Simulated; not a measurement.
## Geometry relaxation of C (part 1 of 2)

The run: geometry relaxation of C (P-6m2, 20 atoms in the cell). Method and program: DFT PBEsol, scalar-relativistic, plane waves, PAW, no spin polarisation.

The structure was built on a prototype by a generator; it need not be a known phase. It belongs to a series of runs on one base structure; here: stacking ABACACABAB.

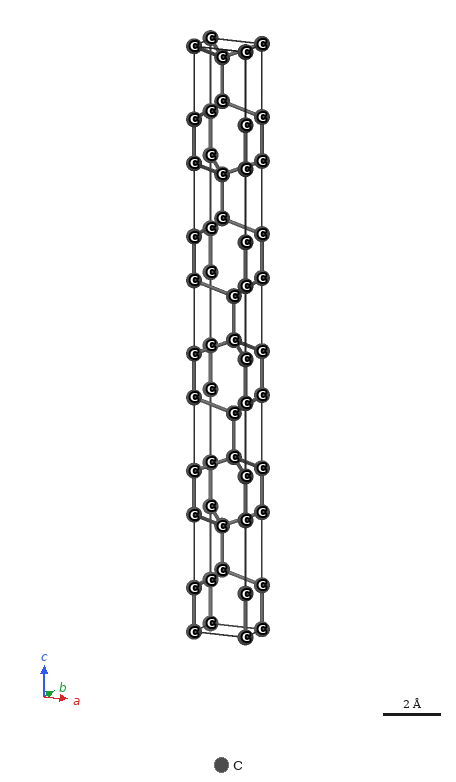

Fig. 1: The structure as given in the input (ball-and-stick view of the cell of the calculation, seen slightly off an axis). Near neighbours in the crystal (not all of them lie inside the picture): C has 4 C at 1.53 to 1.56 Å.

## Key numbers

| quantity | value |
| --- | --- |
| outcome | converged |
| space group (tolerance 0.01 Å) | P-6m2 (187) |
| electrons treated | 80 |
| free energy | −4933.0036 eV |
| Fermi energy | 15.521 eV |
| gap on the k-point mesh | 3.66 eV |
| pressure | −0.01 GPa |
| final volume | 112.43 Å³ |
| largest force (length of the vector) at the end | 0.002 eV/Å |
| final cell | a = 2.501 Å, b = 2.501 Å, c = 20.748 Å, α = 90.00°, β = 90.00°, γ = 120.00° |
| hardware | 1 thread of Intel Xeon @ 2.50GHz (Skylake/Cascade Lake), 189 GiB of memory available, shared host |
| wall time | 4.5 min |
| peak memory | 0.49 GiB |

## Input
```yaml
crystal:
  lattice:
    - [2.4988149889, 0.0, 0.0]
    - [-1.2494074945, 2.1640372598, 0.0]
    - [0.0, 0.0, 20.8041792773]
  atoms:
    - { symbol: C, position: [0.0, 0.0, 0.0] }
    - { symbol: C, position: [0.0, 0.0, 0.075] }
    - { symbol: C, position: [0.3333333333, 0.6666666667, 0.1] }
    - { symbol: C, position: [0.3333333333, 0.6666666667, 0.175] }
    - { symbol: C, position: [0.0, 0.0, 0.2] }
    - { symbol: C, position: [0.0, 0.0, 0.275] }
    - { symbol: C, position: [0.6666666667, 0.3333333333, 0.3] }
    - { symbol: C, position: [0.6666666667, 0.3333333333, 0.375] }
    - { symbol: C, position: [0.0, 0.0, 0.4] }
    - { symbol: C, position: [0.0, 0.0, 0.475] }
    - { symbol: C, position: [0.6666666667, 0.3333333333, 0.5] }
    - { symbol: C, position: [0.6666666667, 0.3333333333, 0.575] }
    - { symbol: C, position: [0.0, 0.0, 0.6] }
    - { symbol: C, position: [0.0, 0.0, 0.675] }
    - { symbol: C, position: [0.3333333333, 0.6666666667, 0.7] }
    - { symbol: C, position: [0.3333333333, 0.6666666667, 0.775] }
    - { symbol: C, position: [0.0, 0.0, 0.8] }
    - { symbol: C, position: [0.0, 0.0, 0.875] }
    - { symbol: C, position: [0.3333333333, 0.6666666667, 0.9] }
    - { symbol: C, position: [0.3333333333, 0.6666666667, 0.975] }
basis:
  ecutwfc: 420
kpoints:
  mp_grid: { grid: [12, 12, 2] }
hamiltonian:
  xc: pbesol
scf:
  occupations: { method: gaussian, width: 0.02 }
output:
  forces: true
  stress: true
  eigenvalues: true
  populations: true
relax:
  adjacent_minimum: "off"
  f_tol: 0.01
  max_steps: 45
  cell: { stress_tol: 0.05 }
```

Launch command:
```bash
dft run input.yaml --threads 1 --pin off --max-ram 2560MiB --backend cpu --events-out ev --progress --plain --runs-dir out
```

## What the program printed
```
Engine: dft, x86_64-unknown-linux-gnu
Pseudopotentials: kind: paw
Pseudopotential: C, paw, valence charge 4, recommended cutoff 420 eV (normal), C.paw
Functional definition: PBEsol
  exchange = pbesol_x
  correlation = pbesol_c
Crystal: 20 atoms, lattice volume = 112.499 Å³
Basis set: ecut = 420 eV, 2151 PW (Γ), exchange–correlation on 36×36×288 points (8 copies of the dense FFT grid, shifted against one another)
Bands: 60, of which v1, the nominal top of the filled ones, is band 40 counted from 1 (39 counted from 0)
Symmetry: 12 space group operations
Space group: P-6m2 (ITA 187), of the structure as read, at distance tolerance 4.8e-5 Å
k-points: 38 of 288 (time reversal used)
Non-local potential: C, projectors of the file, l = 0: 2, l = 1: 2, l = 2: 1
PAW form: soft (Blöchl's): semilocal exchange-correlation on the pseudo side does not see the compensation charge
PAW frozen core: C, regenerated for the run's functional, and the local potential with it (the file was generated under x = pbe(κ = 0.804, μ = 0.2195149727645171), c = pbe(β = 0.06672455060314922))
PAW one-centre angular grid: C, 110 points (default); XC on 64 Gauss nodes
Initial density: superposition of atomic densities (neutral atoms: chi_scale 0, normalization atom), corrected by the library's trained network
Initial wavefunctions: pseudopotential atomic-orbital guess
Functional: x = pbesol(κ = 0.804, μ = 0.12345679012345678), c = pbesol(β = 0.046)
SCF iter   1: F=—  HF=-4933.009057 eV  |F-HF|=—  |Δ(HF+E_count)|=         —  Δρ=8.28e-3  dr2=6.39e-2  ethr=1.77e-3  ⟨swp⟩=5.9  Hψ=9458  notcnv=0  defer=191
preconditioner: auto → none  [insulator: Δε(μ)=3.600 eV  Ē_g=16.977 eV  σ=0.020 eV  W_gap=1.00  n_scr=16 (ndim 8)  ℏωp=31.3 eV  f_vac=0.000  D(μ)=0.00/eV (n_scr^D=0)  ε∞_Penn≈4.4]
SCF iter   2: F=—  HF=-4932.989850 eV  |F-HF|=—  |Δ(HF+E_count)|=   1.92e-2  Δρ=3.11e-3  dr2=8.76e-3  ethr=7.99e-5  ⟨swp⟩=2.6  Hψ=4352  notcnv=0  defer=544
SCF iter   3: F=—  HF=-4932.987143 eV  |F-HF|=—  |Δ(HF+E_count)|=   2.71e-3  Δρ=3.71e-4  dr2=2.28e-4  ethr=1.09e-5  ⟨swp⟩=2.3  Hψ=3166  notcnv=0  defer=544
SCF iter   4: F=—  HF=-4932.987111 eV  |F-HF|=—  |Δ(HF+E_count)|=   3.13e-5  Δρ=1.51e-4  dr2=4.17e-5  ethr=2.85e-7  ⟨swp⟩=2.0  Hψ=2897  notcnv=0  defer=544
SCF iter   5: F=—  HF=-4932.987132 eV  |F-HF|=—  |Δ(HF+E_count)|=   2.10e-5  Δρ=3.12e-5  dr2=5.69e-6  ethr=5.21e-8  ⟨swp⟩=2.3  Hψ=2415  notcnv=0  defer=544
SCF iter   6: F=—  HF=-4932.987131 eV  |F-HF|=—  |Δ(HF+E_count)|=   1.01e-6  Δρ=1.29e-5  dr2=7.14e-7  ethr=7.12e-9  ⟨swp⟩=2.4  Hψ=2556  notcnv=0  defer=544
SCF iter   7: F=-4932.987131 eV  HF=-4932.987131 eV  |F-HF|=1.59e-8  |Δ(HF+E_count)|=   1.28e-7  Δρ=3.63e-6  dr2=2.02e-8  ethr=1.25e-10  ⟨swp⟩=12.4  Hψ=10794  notcnv=0
SCF 1 converged in 7 iterations: F = -4932.987131 eV  dr2 = 2.02e-8
  greatest PAW one-centre occupation: 0.644 electrons in one spin orbital (limit 2), on the C atom at site 10 (counted from 0), in its partial waves of l = 0
relax step   1: F+E_penalty+E_count = -4932.98713112 eV  Δ(F+E_penalty+E_count) = +0.000e0 eV  max|allowed force component| = 3.653e-1 eV/Å  Δτ_max = 0.0000 Å  P = -0.240 GPa  Ω = 112.499 Å³  (7 SCF iters, dr2 threshold 1.00e-7 eV, accepted)
Crystal: 20 atoms, lattice volume = 112.459 Å³
Basis set: ecut = 420 eV, 2187 PW (Γ), exchange–correlation on 36×36×288 points (8 copies of the dense FFT grid, shifted against one another)
Initial density: handed on by an earlier stage of this run
Initial wavefunctions: those handed on with the density
iter 1 solved again at ethr=6.94e-6 eV; its pass at ethr=3.10e-3 eV (dr2=5.55e-3 eV) is discarded
SCF iter   1: F=—  HF=-4933.002161 eV  |F-HF|=—  |Δ(HF+E_count)|=         —  Δρ=2.69e-3  dr2=5.33e-3  ethr=6.94e-6  ⟨swp⟩=4.0  Hψ=9113  notcnv=0  defer=3
preconditioner: auto → none  [insulator: Δε(μ)=3.709 eV  Ē_g=16.991 eV  σ=0.020 eV  W_gap=1.00  n_scr=16 (ndim 8)  ℏωp=31.3 eV  f_vac=0.000  D(μ)=0.00/eV (n_scr^D=0)  ε∞_Penn≈4.4]
SCF iter   2: F=—  HF=-4933.000656 eV  |F-HF|=—  |Δ(HF+E_count)|=   1.50e-3  Δρ=1.01e-3  dr2=4.50e-4  ethr=6.66e-6  ⟨swp⟩=2.2  Hψ=3518  notcnv=0
SCF iter   3: F=—  HF=-4933.000591 eV  |F-HF|=—  |Δ(HF+E_count)|=   6.52e-5  Δρ=2.86e-4  dr2=3.70e-5  ethr=5.62e-7  ⟨swp⟩=2.6  Hψ=3870  notcnv=0
SCF iter   4: F=—  HF=-4933.000588 eV  |F-HF|=—  |Δ(HF+E_count)|=   3.12e-6  Δρ=5.92e-5  dr2=2.63e-6  ethr=4.63e-8  ⟨swp⟩=2.0  Hψ=3016  notcnv=0
iter 5 did not close the SCF: its close was put off for the readings that it lacked (scf_convergence_deferred on its scf_iter line)
SCF iter   5: F=-4933.000587 eV  HF=-4933.000588 eV  |F-HF|=3.62e-7  |Δ(HF+E_count)|=   1.70e-7  Δρ=1.24e-5  dr2=4.08e-7  ethr=3.29e-9  ⟨swp⟩=2.1  Hψ=3066  notcnv=0
SCF iter   6: F=-4933.000588 eV  HF=-4933.000588 eV  |F-HF|=7.40e-8  |Δ(HF+E_count)|=   5.65e-8  Δρ=2.54e-6  dr2=7.60e-8  ethr=5.10e-10  ⟨swp⟩=7.4  Hψ=8710  notcnv=0
the search or the solves at the SCF's close seem to have found levels that the self-consistency loop had missed (the run counts 1). By its estimate they hold under 1e-12 electrons; where the run keeps them, the occupations were computed again with them
SCF 2 converged in 6 iterations: F = -4933.000588 eV  dr2 = 7.60e-8
  greatest PAW one-centre occupation: 0.644 electrons in one spin orbital (limit 2), on the C atom at site 13 (counted from 0), in its partial waves of l = 0
relax step   2: F+E_penalty+E_count = -4933.00058767 eV  Δ(F+E_penalty+E_count) = -1.346e-2 eV  max|allowed force component| = 3.043e-1 eV/Å  Δτ_max = 0.0121 Å  P = -0.082 GPa  Ω = 112.459 Å³  energy of the carried Pulay correction = +2.636e-4 eV  (6 SCF iters, dr2 threshold 2.00e-6 eV, accepted)
Crystal: 20 atoms, lattice volume = 112.452 Å³
iter 1 solved again at ethr=2.34e-6 eV; its pass at ethr=3.10e-3 eV (dr2=1.87e-3 eV) is discarded
SCF iter   1: F=—  HF=-4933.004514 eV  |F-HF|=—  |Δ(HF+E_count)|=         —  Δρ=1.34e-3  dr2=1.72e-3  ethr=2.34e-6  ⟨swp⟩=4.9  Hψ=8374  notcnv=0  defer=3
preconditioner: auto → none  [insulator: Δε(μ)=3.655 eV  Ē_g=16.994 eV  σ=0.020 eV  W_gap=1.00  n_scr=16 (ndim 8)  ℏωp=31.3 eV  f_vac=0.000  D(μ)=0.00/eV (n_scr^D=0)  ε∞_Penn≈4.4]
SCF iter   2: F=—  HF=-4933.004051 eV  |F-HF|=—  |Δ(HF+E_count)|=   4.63e-4  Δρ=4.63e-4  dr2=1.10e-4  ethr=2.15e-6  ⟨swp⟩=2.0  Hψ=3125  notcnv=0
SCF iter   3: F=—  HF=-4933.004030 eV  |F-HF|=—  |Δ(HF+E_count)|=   2.08e-5  Δρ=1.47e-4  dr2=9.54e-6  ethr=1.37e-7  ⟨swp⟩=2.6  Hψ=3838  notcnv=0
iter 4 did not close the SCF: its close was put off for the readings that it lacked (scf_convergence_deferred on its scf_iter line)
SCF iter   4: F=-4933.004030 eV  HF=-4933.004030 eV  |F-HF|=6.38e-8  |Δ(HF+E_count)|=   3.89e-7  Δρ=2.64e-5  dr2=3.64e-7  ethr=1.19e-8  ⟨swp⟩=2.1  Hψ=3048  notcnv=0
iter 5 did not close the SCF: its close was put off for the readings that it lacked (scf_convergence_deferred on its scf_iter line)
SCF iter   5: F=-4933.004030 eV  HF=-4933.004030 eV  |F-HF|=5.85e-9  |Δ(HF+E_count)|=   2.95e-8  Δρ=5.61e-6  dr2=1.94e-8  ethr=4.55e-10  ⟨swp⟩=2.1  Hψ=3233  notcnv=0
SCF iter   6: F=-4933.004030 eV  HF=-4933.004030 eV  |F-HF|=3.17e-10  |Δ(HF+E_count)|=  6.82e-10  Δρ=9.95e-7  dr2=7.31e-10  ethr=2.43e-11  ⟨swp⟩=6.9  Hψ=8844  notcnv=0
the search or the solves at the SCF's close seem to have found levels that the self-consistency loop had missed (the run counts 2). By its estimate they hold under 1e-12 electrons; where the run keeps them, the occupations were computed again with them
SCF 3 converged in 6 iterations: F = -4933.004030 eV  dr2 = 7.31e-10
  greatest PAW one-centre occupation: 0.645 electrons in one spin orbital (limit 2), on the C atom at site 13 (counted from 0), in its partial waves of l = 0
relax step   3: F+E_penalty+E_count = -4933.00403006 eV  Δ(F+E_penalty+E_count) = -3.442e-3 eV  max|allowed force component| = 3.373e-2 eV/Å  Δτ_max = 0.0061 Å  P = -0.093 GPa  Ω = 112.452 Å³  energy of the carried Pulay correction = +3.125e-4 eV  (6 SCF iters, dr2 threshold 2.00e-6 eV, accepted)
Crystal: 20 atoms, lattice volume = 112.430 Å³
iter 1 solved again at ethr=2.18e-8 eV; its pass at ethr=3.10e-3 eV (dr2=1.75e-5 eV) is discarded
SCF iter   1: F=—  HF=-4933.004204 eV  |F-HF|=—  |Δ(HF+E_count)|=         —  Δρ=1.28e-4  dr2=1.62e-5  ethr=2.18e-8  ⟨swp⟩=2.1  Hψ=7182  notcnv=0
preconditioner: auto → none  [insulator: Δε(μ)=3.662 eV  Ē_g=16.996 eV  σ=0.020 eV  W_gap=1.00  n_scr=16 (ndim 8)  ℏωp=31.3 eV  f_vac=0.000  D(μ)=0.00/eV (n_scr^D=0)  ε∞_Penn≈4.4]
SCF iter   2: F=—  HF=-4933.004221 eV  |F-HF|=—  |Δ(HF+E_count)|=   1.66e-5  Δρ=4.47e-5  dr2=1.22e-6  ethr=2.03e-8  ⟨swp⟩=2.1  Hψ=3090  notcnv=0
SCF iter   3: F=—  HF=-4933.004220 eV  |F-HF|=—  |Δ(HF+E_count)|=   2.66e-7  Δρ=1.27e-5  dr2=9.24e-8  ethr=1.53e-9  ⟨swp⟩=2.7  Hψ=4029  notcnv=0
iter 4 did not close the SCF: its close was put off for the readings that it lacked (scf_convergence_deferred on its scf_iter line)
SCF iter   4: F=-4933.004220 eV  HF=-4933.004220 eV  |F-HF|=6.48e-10  |Δ(HF+E_count)|=   7.05e-9  Δρ=2.40e-6  dr2=3.46e-9  ethr=1.16e-10  ⟨swp⟩=2.1  Hψ=3126  notcnv=0
iter 5 did not close the SCF: its close was put off for the readings that it lacked (scf_convergence_deferred on its scf_iter line)
SCF iter   5: F=-4933.004220 eV  HF=-4933.004220 eV  |F-HF|=2.13e-10  |Δ(HF+E_count)|=  5.24e-10  Δρ=5.82e-7  dr2=3.75e-10  ethr=4.33e-12  ⟨swp⟩=2.3  Hψ=3414  notcnv=0
SCF iter   6: F=-4933.004220 eV  HF=-4933.004220 eV  |F-HF|=5.00e-11  |Δ(HF+E_count)|=  2.73e-12  Δρ=1.03e-7  dr2=5.37e-11  ethr=1.00e-12  ⟨swp⟩=5.2  Hψ=7175  notcnv=0
SCF 4 converged in 6 iterations: F = -4933.004220 eV  dr2 = 5.37e-11
relax step   4: F+E_penalty+E_count = -4933.00422023 eV  Δ(F+E_penalty+E_count) = -1.902e-4 eV  max|allowed force component| = 1.101e-3 eV/Å  Δτ_max = 0.0006 Å  P = +0.001 GPa  Ω = 112.430 Å³  energy of the carried Pulay correction = +4.571e-4 eV  (6 SCF iters, dr2 threshold 7.11e-8 eV, accepted)
Initial wavefunctions: pseudopotential atomic-orbital guess (no wavefunctions were taken with the density)
iter 1 solved again at ethr=6.91e-8 eV; its pass at ethr=3.10e-3 eV (dr2=5.53e-5 eV) is discarded
SCF iter   1: F=—  HF=-4933.003627 eV  |F-HF|=—  |Δ(HF+E_count)|=         —  Δρ=2.78e-5  dr2=9.49e-8  ethr=6.91e-8  ⟨swp⟩=4.5  Hψ=16462  notcnv=0
preconditioner: auto → none  [insulator: Δε(μ)=3.663 eV  Ē_g=16.996 eV  σ=0.020 eV  W_gap=1.00  n_scr=16 (ndim 8)  ℏωp=31.3 eV  f_vac=0.000  D(μ)=0.00/eV (n_scr^D=0)  ε∞_Penn≈4.4]
SCF iter   2: F=—  HF=-4933.003645 eV  |F-HF|=—  |Δ(HF+E_count)|=   1.88e-5  Δρ=1.40e-5  dr2=2.29e-8  ethr=1.19e-10  ⟨swp⟩=2.2  Hψ=3800  notcnv=0
iter 3 did not close the SCF: its close was put off for the readings that it lacked (scf_convergence_deferred on its scf_iter line)
SCF iter   3: F=-4933.003646 eV  HF=-4933.003646 eV  |F-HF|=7.28e-11  |Δ(HF+E_count)|=   6.42e-8  Δρ=5.11e-7  dr2=9.54e-11  ethr=2.87e-11  ⟨swp⟩=2.0  Hψ=3775  notcnv=0
iter 4 did not close the SCF: its close was put off for the readings that it lacked (scf_convergence_deferred on its scf_iter line)
SCF iter   4: F=-4933.003646 eV  HF=-4933.003646 eV  |F-HF|=4.55e-12  |Δ(HF+E_count)|=  9.09e-11  Δρ=1.61e-7  dr2=1.30e-11  ethr=1.00e-12  ⟨swp⟩=1.2  Hψ=2294  notcnv=0
iter 5 did not close the SCF: its close was put off for the readings that it lacked (scf_convergence_deferred on its scf_iter line)
SCF iter   5: F=-4933.003646 eV  HF=-4933.003646 eV  |F-HF|=0.00e0  |Δ(HF+E_count)|=  9.09e-12  Δρ=7.52e-8  dr2=4.70e-12  ethr=1.00e-12  ⟨swp⟩=1.0  Hψ=2280  notcnv=0
iter 6 did not close the SCF: its close was put off for the readings that it lacked (scf_convergence_deferred on its scf_iter line)
SCF iter   6: F=-4933.003646 eV  HF=-4933.003646 eV  |F-HF|=0.00e0  |Δ(HF+E_count)|=  1.82e-12  Δρ=2.98e-8  dr2=4.87e-13  ethr=1.00e-12  ⟨swp⟩=1.0  Hψ=2280  notcnv=0
SCF iter   7: F=-4933.003646 eV  HF=-4933.003646 eV  |F-HF|=9.09e-13  |Δ(HF+E_count)|=  9.09e-13  Δρ=8.85e-9  dr2=5.21e-14  ethr=1.00e-12  ⟨swp⟩=2.8  Hψ=5747  notcnv=0
SCF 5 converged in 7 iterations: F = -4933.003646 eV  dr2 = 5.21e-14
relax step   5: F+E_penalty+E_count = -4933.00364556 eV  Δ(F+E_penalty+E_count) = +5.747e-4 eV  max|allowed force component| = 1.636e-3 eV/Å  Δτ_max = 0.0000 Å  P = -0.008 GPa  Ω = 112.430 Å³  stress off target by 1.23e-2 GPa  SCF on the basis re-selected at this cell (its energy is not comparable with the rows above)  (7 SCF iters)
```

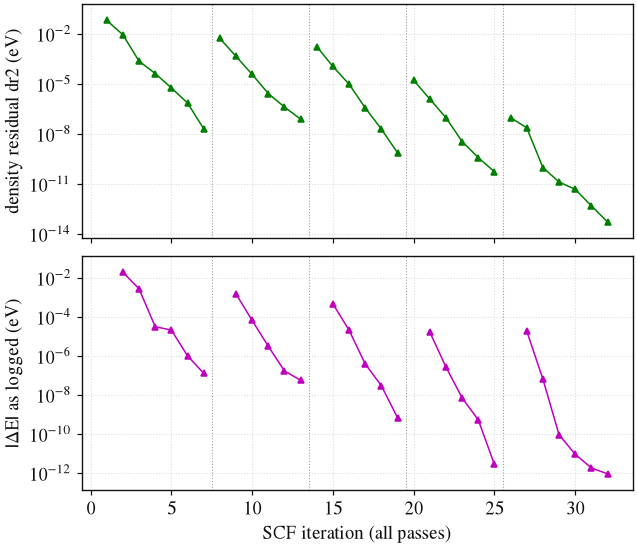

Fig. 2: Convergence of the self-consistent field: density residual dr2 and size of the energy change against the SCF iteration. The dotted lines part the SCF passes of the relaxation: geometry steps, rejected trials and re-solves on a re-selected basis. The 5 passes take 6 to 7 iterations each, 32 in all.

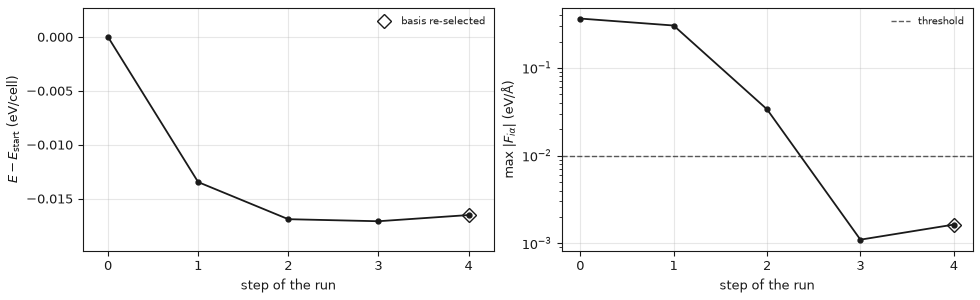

Fig. 3: Progress of the relaxation, step by step (the first geometry is step 0 here and step 1 in the log). The largest moves relative to the cell, 0.013 Å, are those of C4 and C15. Over 3 geometry steps the energy falls by 17.1 meV per cell of the calculation. Largest force component: 0.37 eV/Å at the start, 0.0016 eV/Å at the end. Pressure: −0.24 GPa at the start and −0.01 GPa at the end. A last SCF at the same geometry on a re-selected plane-wave basis shifts the energy by +0.6 meV per cell of the calculation. (Atoms are counted from 1 in the order of the input.)

```
basis re-selected at this cell: Δ(F+E_penalty+E_count) = +5.747e-4 eV, ΔP = -0.009 GPa vs the last step (what re-selecting the basis moved, of the pressure what is left beyond the Pulay correction that the steps carried, after the strain that the cell walked since its last selection, with what the two solves' SCF thresholds leave and, on support functions, any second-order correction that the steps lacked; it is no measure of the basis error at this ecutwfc). This SCF's stress stands 1.23e-2 GPa from its target on what of the cell is left free (relax.cell.stress_tol is 5.00e-2 GPa) and its largest allowed force component is 1.64e-3 eV/Å (relax.f_tol is 1.00e-2 eV/Å): within both
SCF converged after 7 iterations
Free energy (F): -4933.003646 eV
Harris-Foulkes:  -4933.003646 eV  (|F-HF|=9.09e-13)
Internal energy: -4933.003646 eV  (E = F + TS)
E sigma→0 (E₀):  -4933.003646 eV
Fermi energy:    15.521247 eV
--- Per-component energies (eV) ---
  E_band       = 351.256113
  E_kinetic    = 1845.542838
  E_local      = -1217.708729  (includes V_loc(G=0)·N_el)
  E_nonlocal   = 535.227022
  E_hartree    = 265.556088
  E_xc         = -969.083746
  E_vxc        = -1206.802175  (∫ρ·V_xc dr)
  E_paw        = -1907.052518  (= ΣΔE_a)
  E_vpaw       = -136.115193  (= ΣTr[D̂ρ^β])
  E_aug_tail   = 0.000174  (compensation charges beyond the density's cutoff)
  E_ewald      = -3485.906784
  E_core_change = 0.422010  (= ΣΔE_core)
  E_smearing   = -0.000000  (= −TS)
  E_closure    = 0.000000  (closes the sum)
  Σ components = -4933.003646   (vs F -4933.003646, Δ=0.00e0)
```
